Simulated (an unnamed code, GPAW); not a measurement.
## Photoemission of C(111) with CF3 on 25 % of the top atoms and H on the rest

What would XPS and angle-resolved spectra of C(111) with CF3 on 25 % of the top atoms and H on the rest look like?

Calculated with the unnamed code and GPAW 26.7.0; DFT, PBE, plane-wave PAW, default files, scalar-relativistic, in the first sound run; inputs show where later runs differ.

### 1. The structure

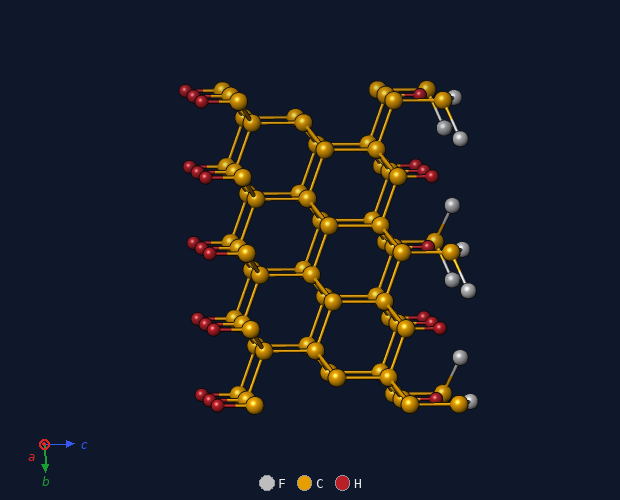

The cell as given, from the side, with the c axis across the page (fluorine light grey, carbon orange, hydrogen red). 1×2×1 cells are drawn. Some periodic images of atoms are drawn too.

The cell holds 35 atoms: 3 F, 25 C and 7 H. Its edges and angles: a = 5.044 Å, b = 5.044 Å, c = 21.668 Å, α = 90.0°, β = 90.0°, γ = 60.0°. It derives from C. How the cell was made: terminated face; group: CF3; share of top atoms: 0.25; rest: H; oxygen in back bonds: 0; lower face: H. Regions: ad, 7 atoms (1 C, 3 F and 3 H); L1, 4 atoms (4 C); L2, 4 atoms (4 C); L3, 4 atoms (4 C); mid, 4 atoms (4 C); rest, 12 atoms (8 C and 4 H). Vacuum lies along c.

### 2. Relaxation

Levels and vacuum steps follow bond lengths, so the atoms are relaxed first. 12 atoms are held to stand for the bulk. A dipole correction cancels the field between unlike faces.

Input file input.yaml:

```yaml
crystal:
  lattice:
    - [5.044499777, 0.0, 0.0]
    - [2.5222498885, 4.3686649563, 0.0]
    - [0.0, 0.0, 21.6679089229]
  atoms:
    - { symbol: F, position: [5.7994e-05, 0.254204333, 0.676941599] }
    - { symbol: F, position: [0.745738392, 5.6556e-05, 0.676941599] }
    - { symbol: F, position: [0.254205771, 0.745739111, 0.676941599] }
    - { symbol: C, position: [0.0, 0.0, 0.655977878] }
    - { symbol: H, position: [0.5, 0.0, 0.635209838] }
    - { symbol: H, position: [0.0, 0.5, 0.635209838] }
    - { symbol: H, position: [0.5, 0.5, 0.635209838] }
    - { symbol: C, position: [0.0, 0.0, 0.588135614] }
    - { symbol: C, position: [0.5, 0.0, 0.588135614] }
    - { symbol: C, position: [0.0, 0.5, 0.588135614] }
    - { symbol: C, position: [0.5, 0.5, 0.588135614] }
    - { symbol: C, position: [0.833333333, 0.333333333, 0.564374572] }
    - { symbol: C, position: [0.333333333, 0.333333333, 0.564374572] }
    - { symbol: C, position: [0.833333333, 0.833333333, 0.564374572] }
    - { symbol: C, position: [0.333333333, 0.833333333, 0.564374572] }
    - { symbol: C, position: [0.833333333, 0.333333333, 0.493091445] }
    - { symbol: C, position: [0.333333333, 0.333333333, 0.493091445] }
    - { symbol: C, position: [0.833333333, 0.833333333, 0.493091445] }
    - { symbol: C, position: [0.333333333, 0.833333333, 0.493091445] }
    - { symbol: C, position: [0.166666667, 0.166666667, 0.469330402] }
    - { symbol: C, position: [0.666666667, 0.166666667, 0.469330402] }
    - { symbol: C, position: [0.166666667, 0.666666667, 0.469330402] }
    - { symbol: C, position: [0.666666667, 0.666666667, 0.469330402] }
    - { symbol: C, position: [0.166666667, 0.166666667, 0.398047275] }
    - { symbol: C, position: [0.666666667, 0.166666667, 0.398047275] }
    - { symbol: C, position: [0.166666667, 0.666666667, 0.398047275] }
    - { symbol: C, position: [0.666666667, 0.666666667, 0.398047275] }
    - { symbol: C, position: [0.0, 0.0, 0.374286233] }
    - { symbol: C, position: [0.5, 0.0, 0.374286233] }
    - { symbol: C, position: [0.0, 0.5, 0.374286233] }
    - { symbol: C, position: [0.5, 0.5, 0.374286233] }
    - { symbol: H, position: [0.0, 0.0, 0.323058401] }
    - { symbol: H, position: [0.5, 0.0, 0.323058401] }
    - { symbol: H, position: [0.0, 0.5, 0.323058401] }
    - { symbol: H, position: [0.5, 0.5, 0.323058401] }
kpoints:
  mp_grid: { grid: [6, 6, 1] }
scf:
  occupations: { method: fermi_dirac, width: 0.02 }
  n_extra_bands: 25
hamiltonian:
  xc: pbe
  pseudopotentials: { kind: paw }
output:
  forces: true
  write_potential: true
  volumetric_format: []
efield:
  axis: 3
  dipole_correction: true
relax:
  f_tol: 0.03
  max_steps: 70
  constraints: [{ sites: [23, 24, 25, 26, 27, 28, 29, 30, 31, 32, 33, 34] }]
```

Command:

```bash
$ dft run input.yaml --threads 8 --pin off --max-ram 24576MiB --backend cpu --events-out ev --progress --plain --runs-dir out
```

Numbers of over 12 decimals in the logs are rounded to 6 here.

Log:

```text
Warning: the atoms were moved onto the symmetric positions of the space group found under crystal.symmetry.tolerance 1.0e-5 (fractional; no operation is sought that the atoms, as they stand in a round, miss by more than twice it, and no atom is moved by as much as it), and the run uses the moved positions. Before a round's move an operation carried an atom to 1.20e-5 Å from where it should land, the largest such dist [...]
scf.n_extra_bands = 25 over 64 filled bands (N_el = 128.0): the run solves 89 bands
Engine: dft, aarch64-unknown-linux-gnu
Pseudopotentials: kind: paw
Pseudopotential: F, paw, valence charge 7, recommended cutoff 420 eV (normal), F.paw
Pseudopotential: C, paw, valence charge 4, recommended cutoff 420 eV (normal), C.paw
Pseudopotential: H, paw, valence charge 1, recommended cutoff 420 eV (normal), H.paw
Functional definition: PBE
  parameter kappa = 0.804
  parameter beta = 0.066725
  exchange = pbe_x(kappa = kappa, mu = beta*pi^2/3)
  correlation = pbe_c(beta = beta)
Crystal: 35 atoms, lattice volume = 477.512 Å³
Basis set: ecut = 420 eV, 9415 PW (Γ), exchange–correlation on 72×72×300 points (8 copies of the dense FFT grid, shifted against one another)
Bands: 89, of which v1, the nominal top of the filled ones, is band 64 counted from 1 (63 counted from 0)
Symmetry: 3 space group operations
Space group: P3 (ITA 143), of the structure as read, at distance tolerance 7.8e-5 Å
k-points: 8 of 36 (time reversal used)
Non-local potential: F, projectors of the file, l = 0: 2, l = 1: 2, l = 2: 1
Non-local potential: C, projectors of the file, l = 0: 2, l = 1: 2, l = 2: 1
Non-local potential: H, projectors of the file, l = 0: 2, l = 1: 1
PAW form: soft (Blöchl's): semilocal exchange-correlation on the pseudo side does not see the compensation charge
PAW one-centre angular grid: F, 110 points (default); XC on 64 Gauss nodes
PAW one-centre angular grid: C, 110 points (default); XC on 64 Gauss nodes
PAW one-centre angular grid: H, 110 points (default); XC on 64 Gauss nodes
Initial density: superposition of atomic densities (neutral atoms: chi_scale 0, normalization atom), corrected by the library's trained network
Initial wavefunctions: pseudopotential atomic-orbital guess
Functional: x = pbe(κ = 0.804, μ = 0.219515), c = pbe(β = 0.066725)
SCF iter   1: F=—  HF=-8803.847489 eV  |F-HF|=—  |Δ(HF+E_count)|=         —  Δρ=5.70e-3  dr2=3.11e-1  ethr=1.77e-3  p=0.071 e·Å  D=2.67e-2 V/Å  ΔV_dip=-0.58 eV  dr2_dipole=8.32e-2  V_vac-E_F(+/−)=2.44/3.01 eV  ⟨swp⟩=17.5  Hψ=6093  notcnv=0  defer=64
efield: sawtooth ramp at fractional position 0.9500 (placed from the atoms, in the widest stretch of the axis that holds none; the zero of the levels goes with the place), width 0.1000; the density the first Hamiltonian is built on has a dipole p = 0.071 e·Å; the dipole correction subtracts the counter field D = 2.67e-2 V/Å, which shifts the + side's vacuum level by -0.58 eV against the − side's; the planar-averaged density in the ramp window peaks in size at 1.4e-4 e/Å³
preconditioner: auto → Resta (q_TF=auto, 2.191 Å⁻¹)  ε∞=2.4  [insulator: Δε(μ)=3.461 eV  Ē_g=15.982 eV  σ=0.020 eV  W_gap=1.00  n_scr=80 (ndim 8)  ℏωp=19.1 eV  f_vac=0.553  D(μ)=0.00/eV (n_scr^D=0)  ε∞_Penn≈2.4  vacuum switching on, ρ_ref=1.9e-2 e/Å³]
SCF iter   2: F=—  HF=-8803.770728 eV  |F-HF|=—  |Δ(HF+E_count)|=   7.68e-2  Δρ=3.20e-3  dr2=3.85e-2  ethr=2.43e-4  p=-0.083 e·Å  D=-3.16e-2 V/Å  ΔV_dip=0.68 eV  dr2_dipole=3.28e-3  V_vac-E_F(+/−)=3.13/2.45 eV  ⟨swp⟩=4.1  Hψ=1351  notcnv=0  defer=149
SCF iter   3: F=—  HF=-8803.764922 eV  |F-HF|=—  |Δ(HF+E_count)|=   5.81e-3  Δρ=1.46e-3  dr2=7.86e-3  ethr=3.01e-5  p=-0.061 e·Å  D=-2.33e-2 V/Å  ΔV_dip=0.50 eV  dr2_dipole=4.92e-5  V_vac-E_F(+/−)=2.90/2.40 eV  ⟨swp⟩=4.4  Hψ=1143  notcnv=0  defer=149
SCF iter   4: F=—  HF=-8803.764230 eV  |F-HF|=—  |Δ(HF+E_count)|=   6.92e-4  Δρ=2.19e-4  dr2=1.89e-4  ethr=6.14e-6  p=-0.069 e·Å  D=-2.61e-2 V/Å  ΔV_dip=0.57 eV  dr2_dipole=2.62e-7  V_vac-E_F(+/−)=2.82/2.25 eV  ⟨swp⟩=3.8  Hψ=1244  notcnv=0  defer=154
SCF iter   5: F=—  HF=-8803.764275 eV  |F-HF|=—  |Δ(HF+E_count)|=   4.47e-5  Δρ=8.56e-5  dr2=2.86e-5  ethr=1.48e-7  p=-0.069 e·Å  D=-2.61e-2 V/Å  ΔV_dip=0.56 eV  dr2_dipole=2.01e-9  V_vac-E_F(+/−)=2.81/2.24 eV  ⟨swp⟩=2.5  Hψ=1112  notcnv=0  defer=154
SCF iter   6: F=-8803.764276 eV  HF=-8803.764278 eV  |F-HF|=1.44e-6  |Δ(HF+E_count)|=   2.72e-6  Δρ=3.33e-5  dr2=3.38e-6  ethr=1.76e-8  p=-0.069 e·Å  D=-2.60e-2 V/Å  ΔV_dip=0.56 eV  dr2_dipole=9.83e-14  V_vac-E_F(+/−)=2.81/2.24 eV  ⟨swp⟩=12.0  Hψ=6933  notcnv=0
SCF 1 converged in 6 iterations: F = -8803.764276 eV  dr2 = 3.38e-6
  greatest PAW one-centre occupation: 0.937 electrons in one spin orbital (limit 2), on the F atom at site 2 (counted from 0), in its partial waves of l = 0
relax step   1: F+E_penalty+E_count = -8803.76427620 eV  Δ(F+E_penalty+E_count) = +0.000e0 eV  max|allowed force component| = 4.252e0 eV/Å  Δτ_max = 0.0000 Å  (6 SCF iters, dr2 threshold 2.25e-5 eV, accepted)
Initial density: handed on by an earlier stage of this run
Initial wavefunctions: those handed on with the density
iter 1 solved again at ethr=3.28e-4 eV; its pass at ethr=3.10e-3 eV (dr2=4.19e-1 eV) is discarded
SCF iter   1: F=—  HF=-8805.658173 eV  |F-HF|=—  |Δ(HF+E_count)|=         —  Δρ=1.90e-2  dr2=4.36e-1  ethr=3.28e-4  p=-0.069 e·Å  D=-2.60e-2 V/Å  ΔV_dip=0.56 eV  dr2_dipole=7.68e-3  V_vac-E_F(+/−)=2.82/2.26 eV  ⟨swp⟩=2.0  Hψ=3414  notcnv=0  defer=136
efield: sawtooth ramp at fractional position 0.9500 (handed on by an earlier solve), width 0.1000; the density the first Hamiltonian is built on has a dipole p = -0.069 e·Å; the dipole correction subtracts the counter field D = -2.60e-2 V/Å, which shifts the + side's vacuum level by +0.56 eV against the − side's; the planar-averaged density in the ramp window peaks in size at 2.5e-6 e/Å³
preconditioner: auto → Resta (q_TF=auto, 2.191 Å⁻¹)  ε∞=2.5  [insulator: Δε(μ)=2.928 eV  Ē_g=15.745 eV  σ=0.020 eV  W_gap=1.00  n_scr=80 (ndim 8)  ℏωp=19.1 eV  f_vac=0.550  D(μ)=0.00/eV (n_scr^D=0)  ε∞_Penn≈2.5  vacuum switching on, ρ_ref=1.8e-2 e/Å³]
SCF iter   2: F=—  HF=-8805.634989 eV  |F-HF|=—  |Δ(HF+E_count)|=   2.32e-2  Δρ=9.33e-3  dr2=8.19e-2  ethr=3.28e-4  p=-0.116 e·Å  D=-4.38e-2 V/Å  ΔV_dip=0.95 eV  dr2_dipole=1.95e-3  V_vac-E_F(+/−)=3.21/2.26 eV  ⟨swp⟩=3.0  Hψ=1002  notcnv=0  defer=136
[...]
SCF iter   3: F=—  HF=-8806.136343 eV  |F-HF|=—  |Δ(HF+E_count)|=   1.83e-7  Δρ=7.83e-6  dr2=1.16e-7  ethr=5.46e-10  p=-0.185 e·Å  D=-7.01e-2 V/Å  ΔV_dip=1.52 eV  dr2_dipole=1.70e-9  V_vac-E_F(+/−)=3.77/2.25 eV  ⟨swp⟩=2.0  Hψ=1058  notcnv=0  defer=151
SCF iter   4: F=-8806.136343 eV  HF=-8806.136343 eV  |F-HF|=3.77e-9  |Δ(HF+E_count)|=   7.09e-8  Δρ=1.46e-6  dr2=5.25e-9  ethr=7.81e-11  p=-0.185 e·Å  D=-7.01e-2 V/Å  ΔV_dip=1.52 eV  dr2_dipole=3.42e-12  V_vac-E_F(+/−)=3.77/2.25 eV  ⟨swp⟩=10.0  Hψ=5081  notcnv=0
SCF 11 converged in 4 iterations: F = -8806.136343 eV  dr2 = 5.25e-9
relax step  11: F+E_penalty+E_count = -8806.13634268 eV  Δ(F+E_penalty+E_count) = -1.971e-6 eV  max|allowed force component| = 2.491e-2 eV/Å  Δτ_max = 0.0000 Å  (4 SCF iters, accepted)
NSCF: frozen V_eff on 8 k-points
the band table was solved once a step of the walk had ended and its energy, with any forces and stress, was formed, with the checks that follow a solve (5139 applications of the Hamiltonian). They found nothing against the state; the energy, forces and stress were not computed again (output.eigenvalues in the input reference)
WARN: The output density's exchange-correlation potential varies sharply where the density is thin. Do not read a vacuum level from v_tot or v_xc, or from such a field of the output density. On a cell that repeats whose density bears no net charge and no dipole along the vacuum's axis use v_es (v_loc + v_h of the components); under efield.dipole_correction with no amplitude use v_es + v_field, which holds any externa [...]
SCF converged after 4 iterations
Free energy (F): -8806.136343 eV
Harris-Foulkes:  -8806.136343 eV  (|F-HF|=3.77e-9)
Internal energy: -8806.136343 eV  (E = F + TS)
E sigma→0 (E₀):  -8806.136343 eV
Fermi energy:    2.993420 eV
Dipole field:    D = -0.070081 V/Å  (p = -0.184936 e·Å, saw-weighted, corrected)
Work function:   Φ+ = 3.7724 eV   Φ− = 2.2536 eV
Levels:          The Fermi level and band energies are counted from a zero that moves with the ramp; work functions are not
--- Per-component energies (eV) ---
  E_band       = -971.420489
  E_kinetic    = 3016.038761
  E_local      = -92538.266425  (includes V_loc(G=0)·N_el)
  E_nonlocal   = 898.665228
  E_hartree    = 44956.136616
  E_xc         = -1516.477457
  E_vxc        = -1894.787737  (∫ρ·V_xc dr)
  E_paw        = -3085.811236  (= ΣΔE_a)
  E_vpaw       = -369.336919  (= ΣTr[D̂ρ^β])
  E_aug_tail   = -0.003354  (compensation charges beyond the density's cutoff)
  E_efield     = 0.006480  (sawtooth field / dipole correction)
  E_vefield    = 3.994640  (∫n·V_field dr)
  E_ewald      = 39463.575045
  E_smearing   = -0.000000  (= −TS)
  E_closure    = -0.000000  (closes the sum)
  Σ components = -8806.136343   (vs F -8806.136343, Δ=0.00e0)
--- Forces (eV/Å), atoms counted from 1 ---
  atom   1  F      0.00395334    -0.00226635     0.00988818
  atom   2  F     -0.00001395     0.00455687     0.00988818
  atom   3  F     -0.00393939    -0.00229052     0.00988818
  atom   4  C      0.00000000    -0.00000000    -0.02491034
  atom   5  H      0.00034591     0.00172085    -0.00362956
  atom   6  H      0.00131735    -0.00116000    -0.00362956
  atom   7  H     -0.00166326    -0.00056086    -0.00362956
  atom   8  C     -0.00000000     0.00000000    -0.00785322
  atom   9  C      0.00363162    -0.02023055    -0.01052899
  atom  10  C     -0.01933598     0.00697020    -0.01052899
  atom  11  C      0.01570436     0.01326035    -0.01052899
  atom  12  C      0.00259867    -0.01181161     0.00563267
  atom  13  C      0.00000000    -0.00000000     0.00488051
  atom  14  C      0.00892982     0.00815632     0.00563267
  atom  15  C     -0.01152849     0.00365529     0.00563267
  atom  16  C     -0.00070140     0.01046839     0.00812603
  atom  17  C      0.00000000     0.00000000     0.01053387
  atom  18  C     -0.00871520    -0.00584163     0.00812603
  atom  19  C      0.00941659    -0.00462677     0.00812603
  atom  20  C     -0.00171104     0.00345963    -0.01419581
  atom  21  C     -0.00214060    -0.00321162    -0.01419581
  atom  22  C      0.00385164    -0.00024801    -0.01419581
  atom  23  C     -0.00000000    -0.00000000    -0.01026097
  atom  24  C     -0.02877714    -0.01852160    -0.95137053
  atom  25  C      0.03042874    -0.01566094    -0.95137053
  atom  26  C     -0.00165160     0.03418253    -0.95137053
  atom  27  C     -0.00000000     0.00000000    -0.68133103
  atom  28  C      0.00000000    -0.00000000     0.73360134
  atom  29  C     -0.00003219     0.00324851     0.80106451
  atom  30  C      0.00282939    -0.00159638     0.80106451
  atom  31  C     -0.00279720    -0.00165214     0.80106451
  atom  32  H      0.00000000     0.00000000     0.10761844
  atom  33  H      0.00017743    -0.00640108     0.11091957
  atom  34  H     -0.00563221     0.00304688     0.11091957
  atom  35  H      0.00545478     0.00335419     0.11091957
  max |Σ_I F_I| component: 3.20e-6 eV/Å
--- Band table (eV; the first three rows and the last of 8) ---
  k-point 0: bands = [... 60 lower, 0.4651, 0.4651, 1.5244, 1.5244, 4.4486, 5.8849, 6.2762, 6.9764, ... 21 higher]
  k-point 1: bands = [... 60 lower, 0.1546, 0.2268, 0.8117, 1.2651, 4.6142, 6.1005, 6.4062, 6.7458, ... 21 higher]
  k-point 2: bands = [... 60 lower, -0.8167, -0.5814, 0.1109, 0.6109, 5.0945, 6.5042, 6.7270, 6.8314, ... 21 higher]
  k-point 7: bands = [... 60 lower, -2.1344, -0.3428, -0.1843, -0.0933, 6.3765, 6.3830, 6.3865, 7.1503, ... 21 higher]
--- Relaxed structure (11 steps of the walk, 10 accepted, 0 SCFs on fresh bases) ---
  F+E_penalty+E_count = -8806.13634268 eV   max|allowed force component| = 2.491e-2 eV/Å
  atoms:
    - { symbol: F, position: [0.139827, 0.142984, 0.693097] }
    - { symbol: F, position: [0.717190, 0.139827, 0.693097] }
    - { symbol: F, position: [0.142984, 0.717190, 0.693097] }
    - { symbol: C, position: [-1.8424880083934022e-17, 0, 0.666764] }
    - { symbol: H, position: [0.502520, -0.00555512, 0.636501] }
    - { symbol: H, position: [-0.00555512, 0.503036, 0.636501] }
    - { symbol: H, position: [0.503036, 0.502520, 0.636501] }
    - { symbol: C, position: [-2.3353492492631737e-17, 0, 0.591170] }
    - { symbol: C, position: [0.500377, -0.000952951, 0.586452] }
    - { symbol: C, position: [-0.000952951, 0.500576, 0.586452] }
    - { symbol: C, position: [0.500576, 0.500377, 0.586452] }
    - { symbol: C, position: [0.833471, 0.333145, 0.565016] }
    - { symbol: C, position: [0.333333, 0.333333, 0.564178] }
    - { symbol: C, position: [0.833384, 0.833471, 0.565016] }
    - { symbol: C, position: [0.333145, 0.833384, 0.565016] }
    - { symbol: C, position: [0.834705, 0.330666, 0.493281] }
    - { symbol: C, position: [0.333333, 0.333333, 0.492876] }
    - { symbol: C, position: [0.834629, 0.834705, 0.493281] }
    - { symbol: C, position: [0.330666, 0.834629, 0.493281] }
    - { symbol: C, position: [0.166623, 0.166551, 0.469253] }
    - { symbol: C, position: [0.666826, 0.166623, 0.469253] }
    - { symbol: C, position: [0.166551, 0.666826, 0.469253] }
    - { symbol: C, position: [0.666667, 0.666667, 0.469999] }
    - { symbol: C, position: [0.166667, 0.166667, 0.398047275] }
    - { symbol: C, position: [0.666667, 0.166667, 0.398047275] }
    - { symbol: C, position: [0.166667, 0.666667, 0.398047275] }
    - { symbol: C, position: [0.666667, 0.666667, 0.398047275] }
    - { symbol: C, position: [-2.5283165851932416e-17, 0.0, 0.374286233] }
    - { symbol: C, position: [0.5, 0.0, 0.374286233] }
    - { symbol: C, position: [-5.551115123125783e-17, 0.5, 0.374286233] }
    - { symbol: C, position: [0.500000, 0.5, 0.374286233] }
    - { symbol: H, position: [-2.5283165851932416e-17, 0.0, 0.323058401] }
    - { symbol: H, position: [0.5, 0.0, 0.323058401] }
    - { symbol: H, position: [-5.551115123125783e-17, 0.5, 0.323058401] }
    - { symbol: H, position: [0.500000, 0.5, 0.323058401] }
```

Wall time 49 s (8 threads of Arm Neoverse V1, shared host); peak memory 1.8 GiB.

The steps of the relaxation:

| step | energy less that of the first step (eV) | largest force component (eV/Å) |
| --- | --- | --- |
| 1 | 0.0000 | 4.2524 |
| 2 | -1.8825 | 1.3688 |
| 3 | -2.2081 | 1.1011 |
| 4 | -1.9411 | 3.4470 |
| 5 | -2.2489 | 0.1155 |
| 6 | -2.2509 | 0.0417 |
| 7 | -2.2590 | 0.6008 |
| 8 | -2.3294 | 0.2770 |
| 9 | -2.3687 | 0.1896 |
| 10 | -2.3721 | 0.0247 |
| 11 | -2.3721 | 0.0249 |

Relaxation step 4 was tried and not accepted.

The run keeps the 3 symmetry operations that it works with, so distortions that break them were not tested.

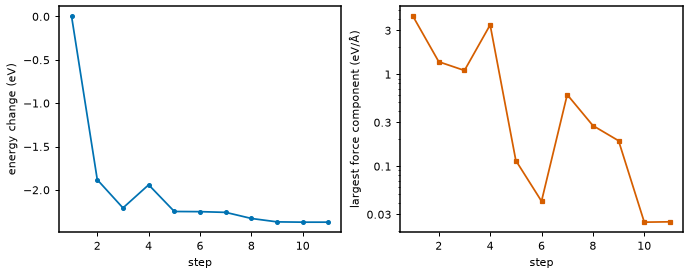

Energy and largest force along the relaxation.

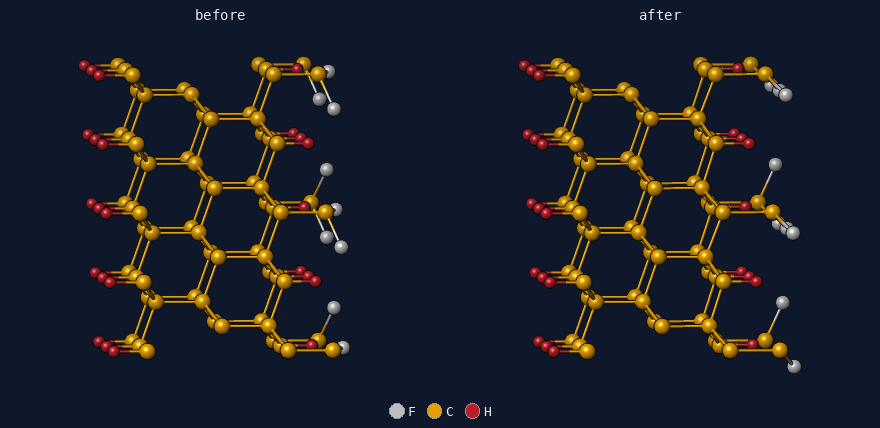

The structure before and after the relaxation, drawn at the same scale.

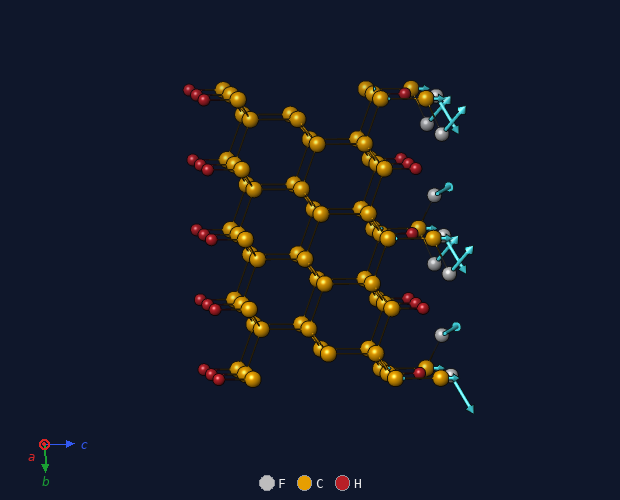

Displacements in the relaxation, exaggerated; the longest in the cell stands for 0.73 Å. 1×2×1 cells are drawn. Some periodic images of atoms are drawn too.

The atoms that moved most (Å):

| atom | dx | dy | dz | length |
| --- | --- | --- | --- | --- |
| F3 | -0.633 | -0.125 | 0.350 | 0.734 |
| F2 | 0.209 | 0.611 | 0.350 | 0.734 |
| F1 | 0.425 | -0.486 | 0.350 | 0.734 |
| C4 | 0.000 | 0.000 | 0.234 | 0.234 |
| C8 | 0.000 | 0.000 | 0.066 | 0.066 |
| H6 | -0.020 | 0.013 | 0.028 | 0.037 |
| H7 | 0.022 | 0.011 | 0.028 | 0.037 |
| H5 | -0.001 | -0.024 | 0.028 | 0.037 |

This step gave:

- free energy: -8806.1363 eV
- Fermi energy: 2.993 eV
- symmetry operations: 3
- gap on the k-mesh: 2.924 eV
- ionisation potential, upper face: 5.241 eV
- upper vacuum level less the lowest empty level (Kohn–Sham affinity): 2.317 eV
- ionisation potential, lower face: 3.723 eV

The relaxation ends 68 meV an atom lower, with a largest force component of 0.025 eV/Å on the free atoms.

(Continued in part 2 of 4.)

[Logs are printed without paths, hosts, clocks, repeated set-up lines and the standing remarks that a program may print on its own settings, such as how far it seeks lower states.]

[Hosts, paths, dates, database ids (printed as entryN), source tags and the programs' standing remarks are cut or masked in the printed files.]

[Maps of the electrostatic potential energy from the unnamed code leave out the sawtooth potential of an applied field or a dipole correction, so their vacuum need not be flat; work functions include it.]
